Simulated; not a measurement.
# Geometry relaxation, with input and output: Cu

The run: geometry relaxation of Cu (slab, 5 atoms in the cell). Method and program: DFT, LDA, all-electron LAPW, scalar-relativistic, no spin polarisation.

It belongs to a series of runs on one base structure; here: atoms relaxed, LAPW. Figures and captions count atoms from 1; the log counts them from 0 in places.

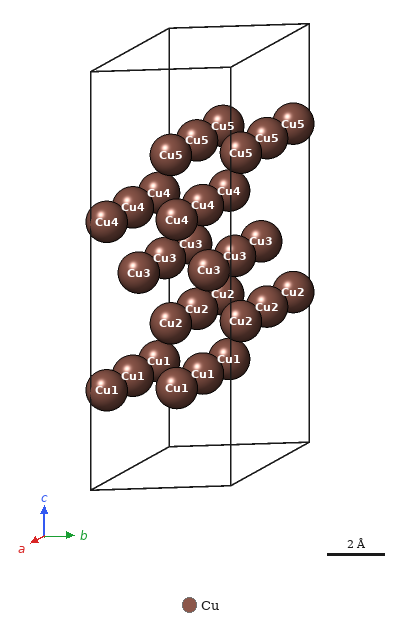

Fig. 1: The structure as given in the input (spheres-only view of the 3 × 2 repeat of the cell, with the vacuum cut short, seen slightly off an axis; atoms are numbered from 1 in the order of the input).

Input:
```yaml
crystal:
  lattice:
    - [2.487373545, 0.0, 0.0]
    - [-1.2436867725, 2.1541286787, 0.0]
    - [0.0, 0.0, 24.1237]
  atoms:
    - { symbol: Cu, position: [0.8333333333, 0.1666666667, 0.3326081044] }
    - { symbol: Cu, position: [0.1666666667, 0.8333333333, 0.4158717717] }
    - { symbol: Cu, position: [0.5, 0.5, 0.4999999547] }
    - { symbol: Cu, position: [0.8333333333, 0.1666666667, 0.5841282051] }
    - { symbol: Cu, position: [0.1666666667, 0.8333333333, 0.667391964] }
kpoints:
  mp_grid: { grid: [19, 19, 1] }
scf:
  occupations: { method: fermi_dirac, width: 0.05 }
hamiltonian:
  xc: lda
  pseudopotentials: { kind: all_electron, lapw: { basis_error: 0.001 } }
output:
  forces: true
  stress: true
  eigenvalues: true
relax:
  f_tol: 0.01
  max_steps: 12
efield:
  axis: 3
  amplitude: 0
  dipole_correction: true
```

Launch command:
```bash
dft run input.yaml --threads 2 --pin off --max-ram 4096MiB --backend cpu --events-out ev --progress --plain --runs-dir out
```

Output:
```
The last accepted step is kept in [file] (removed where the run ends without a failure and the disk answers)
LAPW: plane waves up to 9.489 Å⁻¹, error target 1.0e-3 eV per atom; small_component_spin mean_spin; Cu in spheres of 1.198 Å, 19 of its electrons in bands, Dirac shells [] (how accurate: hamiltonian.pseudopotentials.lapw.basis_error, Limitations)
Engine: dft, aarch64-unknown-linux-gnu
Pseudopotentials: kind: all_electron
Pseudopotential: Cu, LAPW, valence charge 19, lapw/all_electron/scalar/gaussian/Cu, Koelling and Harmon's equation, gaussian nucleus
Functional definition: SPW92
  exchange = slater_x
  correlation = pw_c
Crystal: 5 atoms, lattice volume = 129.258 Å³
Basis set: ecut = 343.0425027356181 eV, 1885 PW (Γ), exchange–correlation at level 2
Bands: 57, of which v1, the nominal top of the filled ones, is band 48 counted from 1 (47 counted from 0)
Symmetry: 6 space group operations
k-points: 40 of 361 (time reversal used)
Non-local potential: Cu, projectors of the file, none
Initial density: superposition of atomic densities (neutral atoms: chi_scale 0, normalization atom)
Initial wavefunctions: plane waves of lowest kinetic energy (no species holds an atomic orbital)
Functional: x = slater, c = lda
iter 1 solved again at ethr=1.24e-3 eV; its pass at ethr=1.00e-1 eV (dr2=1.18e0 eV) is discarded
SCF iter   1: F=—  HF=-224828.143243 eV  |F-HF|=—  |Δ(HF+E_count)|=         —  Δρ=4.08e-2  dr2=1.19e0  ethr=1.24e-3  p=0.000 e·Å  D=1.30e-13 V/Å  ΔV_dip=-0.00 eV  dr2_dipole=3.49e-13  V_vac-E_F(+/−)=4.63/4.63 eV  ⟨swp⟩=2.2  Hψ=15173  notcnv=0
efield: sawtooth ramp at fractional position 0.9500 (placed from the atoms, in the widest stretch of the axis that holds none; the zero of the levels goes with the place), width 0.1000; the density the first Hamiltonian is built on has a dipole p = -0.000 e·Å; the dipole correction subtracts the counter field D = -1.03e-11 V/Å, which shifts the + side's vacuum level by +0.00 eV against the − side's; the planar-averaged density in the ramp window peaks in size at 1.4e-6 e/Å³
preconditioner: auto → LDOS  [metal: Δε(μ)=0.005 eV  Ē_g=8.341 eV  σ=0.050 eV  W_gap=0.02  n_scr=18 (ndim 8)  ℏωp=24.2 eV  f_vac=0.545  D(μ)=3.01/eV (n_scr^D=14)  β→1.0]
SCF iter   2: F=—  HF=-224840.110367 eV  |F-HF|=—  |Δ(HF+E_count)|=    1.20e1  Δρ=2.15e-2  dr2=2.44e0  ethr=1.24e-3  p=-0.000 e·Å  D=-7.26e-7 V/Å  ΔV_dip=0.00 eV  dr2_dipole=9.31e-13  V_vac-E_F(+/−)=3.89/3.89 eV  ⟨swp⟩=3.2  Hψ=8307  notcnv=0  recentre
SCF iter   3: F=—  HF=-224823.601476 eV  |F-HF|=—  |Δ(HF+E_count)|=    1.65e1  Δρ=9.85e-3  dr2=1.35e-1  ethr=1.24e-3  p=-0.000 e·Å  D=-3.78e-6 V/Å  ΔV_dip=0.00 eV  dr2_dipole=1.24e-9  V_vac-E_F(+/−)=5.42/5.42 eV  ⟨swp⟩=3.1  Hψ=8289  notcnv=0
SCF iter   4: F=—  HF=-224823.534823 eV  |F-HF|=—  |Δ(HF+E_count)|=         —  Δρ=4.63e-3  dr2=2.21e-2  ethr=1.42e-4  p=-0.000 e·Å  D=-1.40e-6 V/Å  ΔV_dip=0.00 eV  dr2_dipole=6.43e-11  V_vac-E_F(+/−)=5.21/5.21 eV  ⟨swp⟩=3.0  Hψ=7041  notcnv=0
the basis was enlarged: its passes take 166.6 KiB over the memory plan, 2 of 2 planned eigensolver slots
SCF iter   5: F=—  HF=-224823.465622 eV  |F-HF|=—  |Δ(HF+E_count)|=   6.92e-2  Δρ=1.88e-3  dr2=3.01e-3  ethr=2.33e-5  p=-0.000 e·Å  D=-1.51e-6 V/Å  ΔV_dip=0.00 eV  dr2_dipole=1.05e-10  V_vac-E_F(+/−)=5.30/5.30 eV  ⟨swp⟩=3.0  Hψ=7053  notcnv=0
iter 6 solved again at ethr=2.26e-7 eV; its pass at ethr=3.17e-6 eV (dr2=2.15e-4 eV) is discarded
SCF iter   6: F=—  HF=-224823.466492 eV  |F-HF|=—  |Δ(HF+E_count)|=   8.69e-4  Δρ=3.64e-4  dr2=2.16e-4  ethr=2.26e-7  p=-0.000 e·Å  D=-7.50e-7 V/Å  ΔV_dip=0.00 eV  dr2_dipole=8.11e-12  V_vac-E_F(+/−)=5.27/5.27 eV  ⟨swp⟩=2.0  Hψ=11191  notcnv=0
SCF iter   7: F=—  HF=-224823.466531 eV  |F-HF|=—  |Δ(HF+E_count)|=   3.93e-5  Δρ=7.75e-5  dr2=1.79e-5  ethr=2.26e-7  p=-0.000 e·Å  D=-3.58e-7 V/Å  ΔV_dip=0.00 eV  dr2_dipole=8.70e-13  V_vac-E_F(+/−)=5.26/5.26 eV  ⟨swp⟩=2.5  Hψ=6524  notcnv=0
SCF iter   8: F=—  HF=-224823.466532 eV  |F-HF|=—  |Δ(HF+E_count)|=   9.44e-7  Δρ=4.02e-5  dr2=4.69e-6  ethr=1.88e-8  p=-0.000 e·Å  D=-2.66e-7 V/Å  ΔV_dip=0.00 eV  dr2_dipole=4.77e-13  V_vac-E_F(+/−)=5.25/5.25 eV  ⟨swp⟩=2.9  Hψ=6550  notcnv=0
SCF iter   9: F=-224823.466530 eV  HF=-224823.466530 eV  |F-HF|=2.77e-7  |Δ(HF+E_count)|=   1.91e-6  Δρ=1.38e-5  dr2=8.57e-7  ethr=4.93e-9  p=-0.000 e·Å  D=-1.42e-7 V/Å  ΔV_dip=0.00 eV  dr2_dipole=1.19e-13  V_vac-E_F(+/−)=5.25/5.25 eV  ⟨swp⟩=2.9  Hψ=6596  notcnv=0
SCF 1 converged in 9 iterations: F = -224823.466530 eV  dr2 = 8.57e-7
relax step   1: F+E_penalty+E_count = -224823.46652971 eV  Δ(F+E_penalty+E_count) = +0.000e0 eV  max|allowed force component| = 4.146e-3 eV/Å  Δτ_max = 0.0000 Å  (9 SCF iters, dr2 threshold 2.50e-6 eV, accepted)
Initial density: handed on by an earlier stage of this run
Initial wavefunctions: those handed on with the density
iter 1 solved again at ethr=9.03e-10 eV; its pass at ethr=1.00e-1 eV (dr2=8.58e-7 eV) is discarded
SCF iter   1: F=—  HF=-224823.466530 eV  |F-HF|=—  |Δ(HF+E_count)|=         —  Δρ=1.36e-5  dr2=8.57e-7  ethr=9.03e-10  p=-0.000 e·Å  D=-1.42e-7 V/Å  ΔV_dip=0.00 eV  dr2_dipole=1.19e-13  V_vac-E_F(+/−)=5.25/5.25 eV  ⟨swp⟩=2.0  Hψ=9237  notcnv=0
efield: sawtooth ramp at fractional position 0.9500 (handed on by an earlier solve), width 0.1000; the density the first Hamiltonian is built on has a dipole p = -0.000 e·Å; the dipole correction subtracts the counter field D = -1.42e-7 V/Å, which shifts the + side's vacuum level by +0.00 eV against the − side's; the planar-averaged density in the ramp window peaks in size at 2.8e-7 e/Å³
preconditioner: auto → LDOS  [metal: Δε(μ)=0.066 eV  Ē_g=9.178 eV  σ=0.050 eV  W_gap=0.32  n_scr=18 (ndim 8)  ℏωp=24.2 eV  f_vac=0.544  D(μ)=1.24/eV (n_scr^D=10)  β→1.0]
iter 2 solved again at ethr=8.83e-11 eV; its pass at ethr=9.02e-10 eV (dr2=8.38e-8 eV) is discarded
SCF iter   2: F=—  HF=-224823.466530 eV  |F-HF|=—  |Δ(HF+E_count)|=   1.05e-7  Δρ=4.50e-6  dr2=8.38e-8  ethr=8.83e-11  p=-0.000 e·Å  D=-1.07e-7 V/Å  ΔV_dip=0.00 eV  dr2_dipole=1.16e-14  V_vac-E_F(+/−)=5.24/5.24 eV  ⟨swp⟩=2.0  Hψ=11664  notcnv=0
SCF iter   3: F=—  HF=-224823.466530 eV  |F-HF|=—  |Δ(HF+E_count)|=   1.97e-7  Δρ=5.55e-6  dr2=3.99e-8  ethr=8.82e-11  p=-0.000 e·Å  D=-7.59e-9 V/Å  ΔV_dip=0.00 eV  dr2_dipole=1.99e-15  V_vac-E_F(+/−)=5.24/5.24 eV  ⟨swp⟩=3.0  Hψ=7555  notcnv=0  recentre
SCF iter   4: F=-224823.466530 eV  HF=-224823.466530 eV  |F-HF|=3.09e-9  |Δ(HF+E_count)|=   2.53e-7  Δρ=5.62e-7  dr2=9.53e-10  ethr=4.20e-11  p=-0.000 e·Å  D=-5.87e-8 V/Å  ΔV_dip=0.00 eV  dr2_dipole=2.87e-18  V_vac-E_F(+/−)=5.24/5.24 eV  ⟨swp⟩=3.0  Hψ=7389  notcnv=0
SCF 2 converged in 4 iterations: F = -224823.466530 eV  dr2 = 9.53e-10
relax step   2: F+E_penalty+E_count = -224823.46653004 eV  Δ(F+E_penalty+E_count) = -3.259e-7 eV  max|allowed force component| = 3.850e-3 eV/Å  Δτ_max = 0.0000 Å  (4 SCF iters, accepted)
```

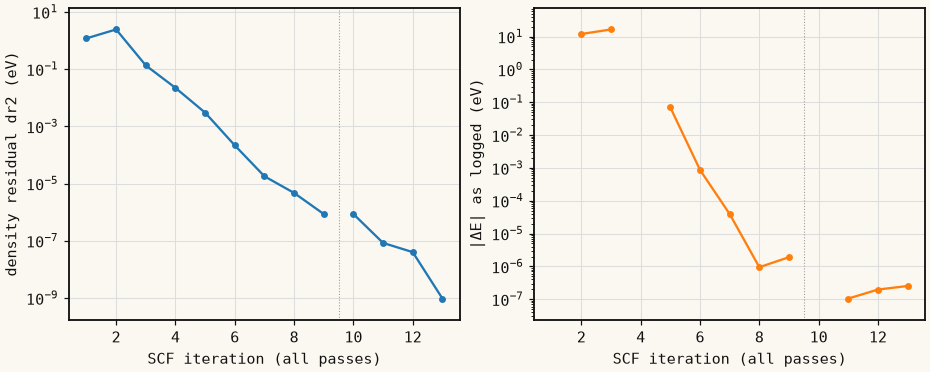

Fig. 2: Convergence of the self-consistent field: density residual dr2 and size of the energy change against the SCF iteration. The dotted lines part the SCF passes of the relaxation: geometry steps, rejected trials and re-solves on a re-selected basis. The passes take 9 and 4 iterations.

```
SCF converged after 4 iterations
Free energy (F): -224823.466530 eV
Harris-Foulkes:  -224823.466530 eV  (|F-HF|=3.09e-9)
Internal energy: -224823.455859 eV  (E = F + TS)
E sigma→0 (E₀):  -224823.461194 eV
Entropy (-TS):   -0.010671 eV (-2.134 meV/atom)
Fermi energy:    4.562501 eV
Dipole field:    D = -0.000000 V/Å  (p = -0.000000 e·Å, saw-weighted, corrected)
Work function:   Φ+ = 5.2423 eV   Φ− = 5.2423 eV
Levels:          The Fermi level and band energies are counted from a zero that moves with the ramp; work functions are not
--- Per-component energies (eV) ---
  E_band       = -2942.927954
  E_kinetic    = 228591.234309
  E_xc         = -8849.780836
  E_efield     = 0.000000  (sawtooth field / dipole correction)
  E_electrostatic = -444564.909331  (all electrons and nuclei)
  E_smearing   = -0.010671  (= −TS)
  E_closure    = 0.000000  (closes the sum)
  E_atoms      = -224800.869317  (free atoms, spherical and without spin; not in F)
  Σ components = -224823.466530   (vs F -224823.466530, Δ=0.00e0)
  Basis errors (estimates in eV, not in F): energy 3.1e-4 per atom: plane waves 2.8e-4 (1.6e-4 summed), levels above the bands 3.2e-85, relativity 3.6e-9, radial functions 3.7e-5, core shells 3.9e-10; eigenvalues (radial functions only) 3.9e-7; not estimated: angular momenta, meshes, grids; target (lapw.basis_error) 1.0e-3; muffin-tin radii Cu 1.198 Å
--- Forces (eV/Å), atoms counted from 1 ---
  atom   1  Cu     0.00000000     0.00000000    -0.00120075
  atom   2  Cu     0.00000000     0.00000000     0.00384990
  atom   3  Cu    -0.00000000    -0.00000000     0.00000821
  atom   4  Cu     0.00000000    -0.00000000    -0.00384687
  atom   5  Cu    -0.00000000    -0.00000000     0.00118961
  max |Σ_I F_I| component: 1.00e-7 eV/Å
--- Stress (GPa, compression-positive) ---
       -1.883968      -0.000000      -0.000000
       -0.000000      -1.883968      -0.000000
       -0.000000      -0.000000      -0.005310
  P = ⅓ Tr σ = -1.2577 GPa (-12.577 kbar)
--- Band table (eV; the first three rows and the last of 40) ---
  k-point 0: bands = ["-107.3906", "-107.3498", "-107.3483", "-106.9951", "-106.9951", "-65.2477", "-65.1777", "-65.1508", "-65.1508", "-65.1364", "-65.1091", "-65.1091", "-65.1076", "-65.1076", "-64.7780", "-64.7780", "-64.7780", "-64.7780", "-64.7702", "-64.7701", "-5.1669", "-4.2062", "-2.7977", "-1.4788", "-1.0471", "1.1146", "1.2002", "1.2770", "1.2770", "1.3291", "1.3291", "1.4042", "1.4042", "1.4305", "1.7062", "1.7062", "1.7250", "1.7250", "1.8071", "2.2390", "2.2390", "2.3408", "2.3408", "2.5559", "2.5559", "2.8760", "2.8760", "2.9548", "2.9548", "3.4955", "4.1551", "9.1365", "9.5506", "10.1173", "11.3715", "11.5623", "13.7098"]
  k-point 1: bands = ["-107.3902", "-107.3494", "-107.3479", "-106.9947", "-106.9947", "-65.2468", "-65.1782", "-65.1530", "-65.1516", "-65.1370", "-65.1118", "-65.1108", "-65.1099", "-65.1083", "-64.7811", "-64.7811", "-64.7788", "-64.7788", "-64.7698", "-64.7698", "-5.0724", "-4.1148", "-2.7116", "-1.4006", "-0.9816", "1.0754", "1.1411", "1.2433", "1.3127", "1.3341", "1.3542", "1.3793", "1.4390", "1.4406", "1.6599", "1.6981", "1.7317", "1.7576", "1.7622", "2.2099", "2.2145", "2.3499", "2.3620", "2.5560", "2.6303", "2.7216", "2.8216", "2.8757", "2.9560", "3.7486", "4.4482", "9.2078", "9.6387", "10.1946", "11.4513", "11.6461", "13.7982"]
  k-point 2: bands = ["-107.3890", "-107.3482", "-107.3469", "-106.9935", "-106.9935", "-65.2441", "-65.1809", "-65.1581", "-65.1541", "-65.1393", "-65.1203", "-65.1187", "-65.1122", "-65.1104", "-64.7901", "-64.7901", "-64.7811", "-64.7811", "-64.7689", "-64.7688", "-4.7920", "-3.8446", "-2.4595", "-1.1751", "-0.7939", "0.9547", "1.0240", "1.1452", "1.2479", "1.3474", "1.4167", "1.4219", "1.4312", "1.5407", "1.5711", "1.6665", "1.6951", "1.7970", "1.8505", "2.1454", "2.1784", "2.3466", "2.3605", "2.4481", "2.5567", "2.5626", "2.8744", "2.9593", "3.0059", "4.2291", "5.0888", "9.4195", "9.9030", "10.4296", "11.6938", "11.8977", "14.0631"]
  k-point 39: bands = ["-107.3730", "-107.3335", "-107.3335", "-106.9790", "-106.9790", "-65.2443", "-65.2328", "-65.2217", "-65.1961", "-65.1879", "-65.1839", "-65.1607", "-65.1528", "-65.1524", "-64.8637", "-64.8637", "-64.8520", "-64.8520", "-64.7573", "-64.7573", "0.1025", "0.1106", "0.2114", "0.2299", "0.3007", "0.3895", "0.4224", "0.5520", "0.6098", "1.0057", "1.1009", "1.1909", "1.6374", "1.6452", "1.7083", "1.7121", "2.0473", "2.1113", "2.3104", "2.3971", "2.7078", "2.8098", "2.8144", "2.8476", "2.9076", "7.2641", "7.9031", "8.6307", "8.8052", "9.2920", "9.5185", "10.0888", "10.4919", "11.2317", "11.5481", "13.0057", "13.0587"]
--- Relaxed structure (2 steps of the walk, 2 accepted, 0 SCFs on fresh bases) ---
  F+E_penalty+E_count = -224823.46653004 eV   max|allowed force component| = 3.850e-3 eV/Å
  atoms:
    - { symbol: Cu, position: [0.8333333333333333, 0.16666666666666669, 0.33260810439999994] }
    - { symbol: Cu, position: [0.16666666666666669, 0.8333333333333334, 0.4158717716999999] }
    - { symbol: Cu, position: [0.5, 0.5, 0.4999999546999999] }
    - { symbol: Cu, position: [0.8333333333333333, 0.16666666666666669, 0.5841282050999999] }
    - { symbol: Cu, position: [0.16666666666666669, 0.8333333333333334, 0.6673919639999999] }
```

Trajectory as extended XYZ (Å, eV, eV/Å), 2 frames, from step=1 to step=2:
```
5
Lattice="2.4874 0.0000 0.0000 -1.2437 2.1541 0.0000 0.0000 0.0000 24.1237" Properties=species:S:1:pos:R:3:forces:R:3 step=1 energy=-224823.46653
Cu    1.8655    0.3590    8.0237    0.0000   0.0000   0.0001
Cu   -0.6218    1.7951   10.0324    0.0000   0.0000   0.0041
Cu    0.6218    1.0771   12.0618    0.0000   0.0000   0.0000
Cu    1.8655    0.3590   14.0913    0.0000   0.0000  -0.0041
Cu   -0.6218    1.7951   16.1000    0.0000   0.0000  -0.0001
5
Lattice="2.4874 0.0000 0.0000 -1.2437 2.1541 0.0000 0.0000 0.0000 24.1237" Properties=species:S:1:pos:R:3:forces:R:3 step=2 energy=-224823.46653
Cu    1.8655    0.3590    8.0237    0.0000   0.0000  -0.0012
Cu   -0.6218    1.7951   10.0324    0.0000   0.0000   0.0039
Cu    0.6218    1.0771   12.0618    0.0000   0.0000   0.0000
Cu    1.8655    0.3590   14.0913    0.0000   0.0000  -0.0038
Cu   -0.6218    1.7951   16.1000    0.0000   0.0000   0.0012
```

Key numbers:

| quantity | value |
| --- | --- |
| outcome | converged |
| electrons in bands | 95 |
| free energy | −224823.4665 eV |
| Fermi energy | 4.563 eV |
| final volume | 129.26 Å³ |
| largest force (length of the vector) at the end | 0.004 eV/Å |
| hardware | 2 threads of Arm Neoverse V2, 24 GiB of memory available, shared host |
| wall time | 3.4 min (CPU time 6.7 min) |
| peak memory | 0.87 GiB |
